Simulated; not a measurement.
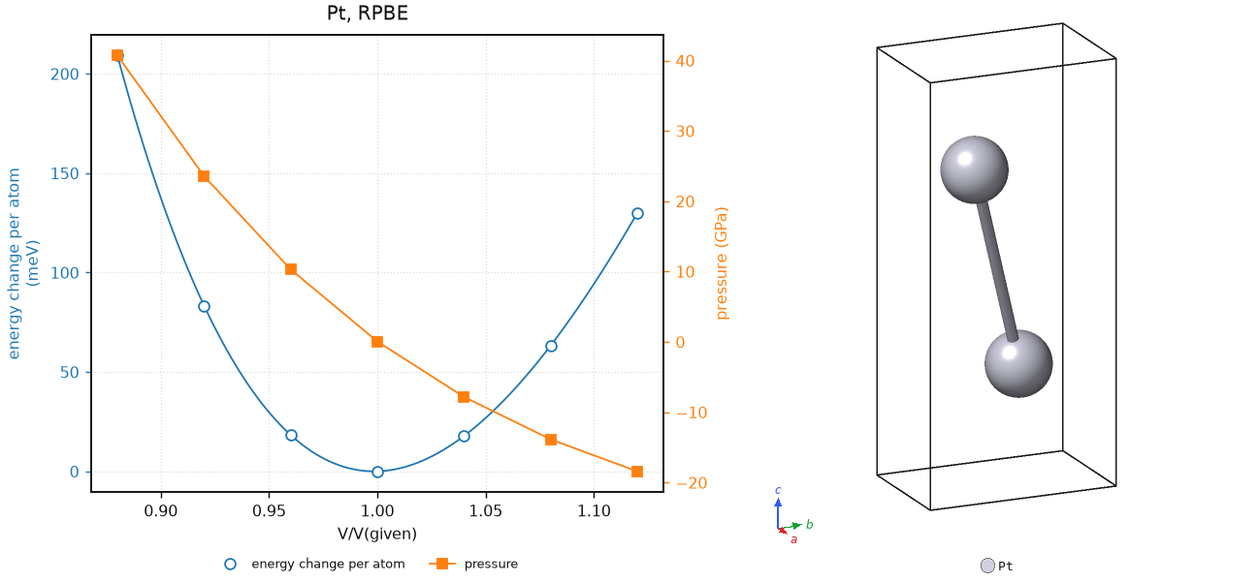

The picture above shows the energy change per atom and pressure against V/V(given) for Pt, space group P6_3/mmc (No. 194). The conventional cell is drawn beside the plot.

Cell as given: a = 2.782 Å, b = 2.782 Å, c = 4.788 Å, α = 90.00°, β = 90.00°, γ = 120.00°; 2 atoms.

Calculation: plane-wave DFT, scalar-relativistic PAW made under PBE with cores redone for the functional, no dispersion; the given relaxed cell is scaled uniformly, energy at zero smearing counts from the unscaled cell, pressure at the given Fermi-Dirac smearing is positive in compression. Level: RPBE, no spin polarisation.

wave cutoff 420 eV; smearing width 0.1 eV; k mesh 15×15×8.

V(given) is 16.05 Å³/atom.

How stiff is the solid, and where is its volume at rest?

A third-order Birch–Murnaghan fit gives V0 = 16.02 Å³/atom, B0 = 225 GPa and B′ = 5.5.

What does the pressure do across the range?

It falls from 40.71 GPa at V/V(given) 0.88 to −18.41 GPa at 1.12, and changes sign near 1.00.

The computed values:

```csv
V/V(given),energy change per atom (meV),pressure (GPa)
0.88,209,40.71
0.92,83,23.57
0.96,18,10.30
1.00,0,0.06
1.04,18,-7.82
1.08,63,-13.85
1.12,130,-18.41
```

Run times: 7 timed runs behind this (RPBE equation of state; inputs of 2 atoms) needed 1.9 to 2.8 s of wall time each (median 2.1 s), on 2 threads (processor not recorded). The program was a development build.
